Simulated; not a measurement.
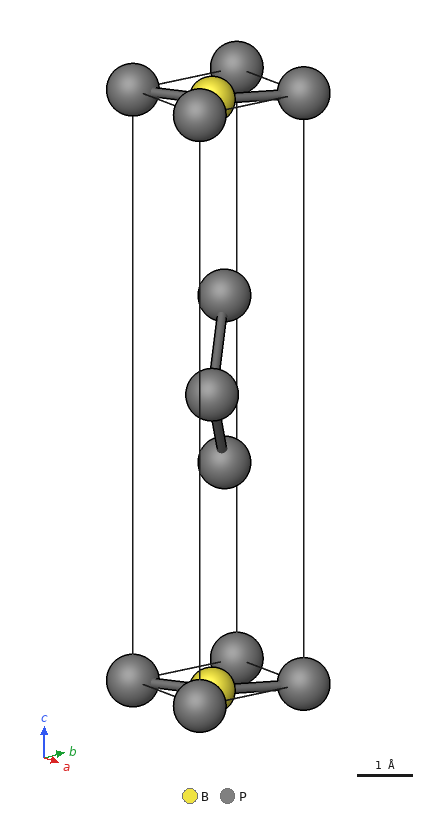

Crystal structure, ball-and-stick style, seen slightly off an axis. Atoms at the boundary of the conventional unit cell (the box) are drawn once for each face, edge or corner they touch. Cell: a = 3.17 Å, b = 3.17 Å, c = 11.03 Å, α = 90.00°, β = 90.00°, γ = 120.00°.

The structure comes from a random cell made by a generator, so it need not be a real form of the compound. Earlier steps of the study, as a rule a relaxation of our own, may have changed the cell and positions, so they can lie some per cent off the listed ones. The program was used for an electronic-structure calculation on it.

**In words:**

The solid is BP4. The atoms follow space group P-6m2 (No. 187); the Bravais lattice is primitive hexagonal. One cell contains 1 B, 4 P, 5 atoms in all. Each B has three P in a trigonal planar arrangement at about 1.8 Å. P takes three kinds of site: 2h with three P in a trigonal pyramidal arrangement at about 2.4 Å; 1a with three B in a trigonal planar arrangement at about 1.8 Å; 1f with six P in a trigonal prismatic arrangement at about 2.4 Å. The contacts within bonding distance build BP and P layers parallel to (001).

Theory: DFT PBE, scalar-relativistic, plane waves, PAW. Numerical settings: 420 eV cutoff, a 12×12×4 sampling of the Brillouin zone, Gaussian smearing of 0.1 eV, no spin polarisation.

**Classify it as metallic or gapped, with the value.**

No gap: in this calculation bands cross the Fermi level.

**Give the Bader charge of each element.**

B +0.89 e; P -0.88 to +0.02 e.

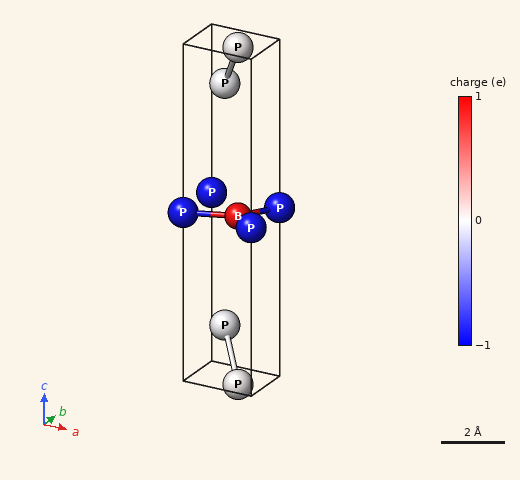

The atoms coloured by those charges. The run's cell of 5 atoms is drawn, so axes and origin can differ from the first picture.

**Is the structure in equilibrium?**

Yes. All forces vanish to within 0.01 eV/Å. The pressure is 0.0 GPa, close to zero.
